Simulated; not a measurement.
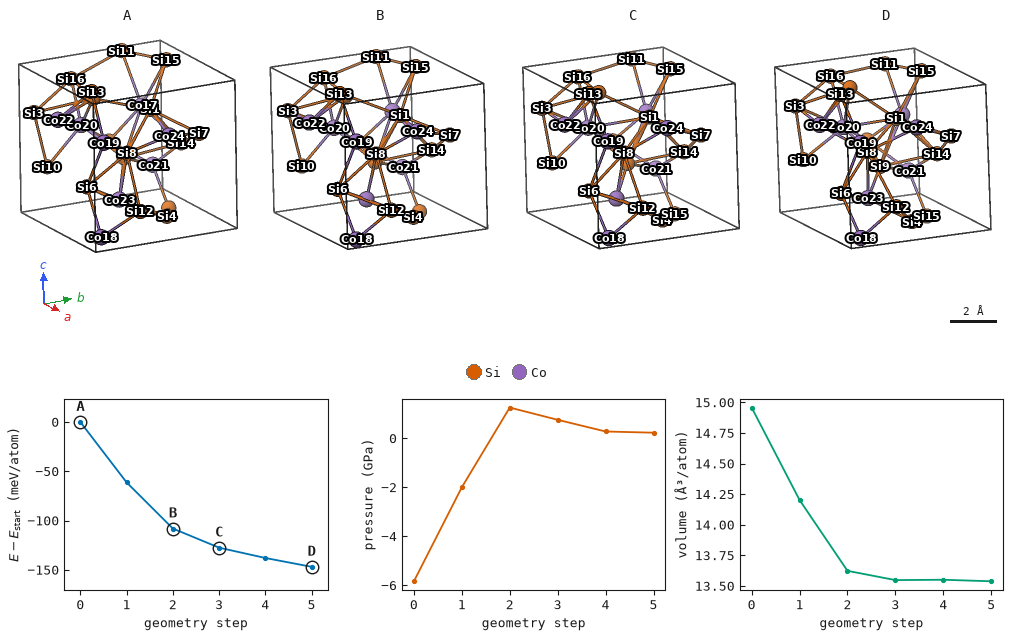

Frames of a relaxation of an amorphous cell of composition CoSi2 (coarse preliminary run), marked on the history of the run. A ball-and-stick model of the cell of the calculation, seen slightly off an axis.

Case: the last frame of the dynamics.

Level of theory: DFT PBE, scalar-relativistic, plane waves, PAW. Set-up: plane-wave cutoff 420 eV; k-point mesh 2 × 2 × 2; occupations gaussian; smearing width 0.1 eV; mesh shifted by (0.5, 0.5, 0.5); collinear spin; cell and atoms relaxed; force threshold 0.04 eV/Å; at most 70 steps.

### What happens along the run?

The run was cut off at its time limit before the relaxation converged, so the last structure is only a point on the way. A Si atom moves most relative to the cell: 0.63 Å roughly along [−2 −3 1]. By element the largest moves are Si 0.63 Å, Co 0.51 Å. Cell: a 7.420 → 6.950 Å (−6.3 %), b 7.177 → 7.031 Å (−2.0 %), c 6.754 → 6.656 Å (−1.4 %), α 88.9° → 91.9°, β 92.0° → 91.2°, γ 92.6° → 91.4°. Volume −9.5 %. Near-neighbour distances that change, for instance: Co–Si 3.430 → 2.431 Å, Si–Si 3.592 → 2.742 Å, Co–Si 3.459 → 2.683 Å, Si–Si 3.333 → 2.591 Å. New near contacts form: Co–Si (3.43 → 2.43 Å). Among the angles between lasting bonds that change: Si–Si–Co 134.2° → 100.0°, Si–Co–Si 118.3° → 148.7°, Si–Co–Si 95.4° → 123.4°. After 5 geometry steps the energy has fallen by 147 meV per atom. The largest force component goes from 1.8 to 0.3 eV/Å. The pressure goes from −5.84 to 0.23 GPa. The program noted that the starting moments weren't kept. From step 0 to 2: Si and Co atoms move most (0.28 Å), volume −8.9 %, energy −108 meV per atom. From step 2 to 3: a Co atom moves most (0.20 Å), volume −0.6 %, energy −19.4 meV per atom. From step 3 to 5: a Si atom moves most (0.38 Å), energy −19.4 meV per atom.

| step | E − E(0), meV/atom | largest force component, eV/Å | pressure, GPa | volume, Å³/atom |
| --- | --- | --- | --- | --- |
| 0 | 0.00 | 1.7660 | -5.84 | 14.958 |
| 1 | -61.23 | 1.0399 | -2.00 | 14.203 |
| 2 | -108.02 | 0.5459 | 1.26 | 13.624 |
| 3 | -127.44 | 0.4577 | 0.76 | 13.548 |
| 4 | -137.91 | 0.3791 | 0.28 | 13.551 |
| 5 | -146.86 | 0.3010 | 0.23 | 13.539 |

Limits of the set-up: the periodic images lie only 6.8 Å apart, so the values are limited by the cell's size.

The PBE cell relaxation behind this (24 atoms in its input) was stopped at its time limit after 18 min of wall time on 2 threads of Intel Xeon at 2.5 GHz (Skylake/Cascade Lake), with a peak memory of 0.97 GiB. Command: `dft run input.yaml --threads 2 --pin off --max-ram 5120MiB --backend cpu --events-out ev --progress --plain --runs-dir out`. The host was shared with other jobs. The program was a development build.
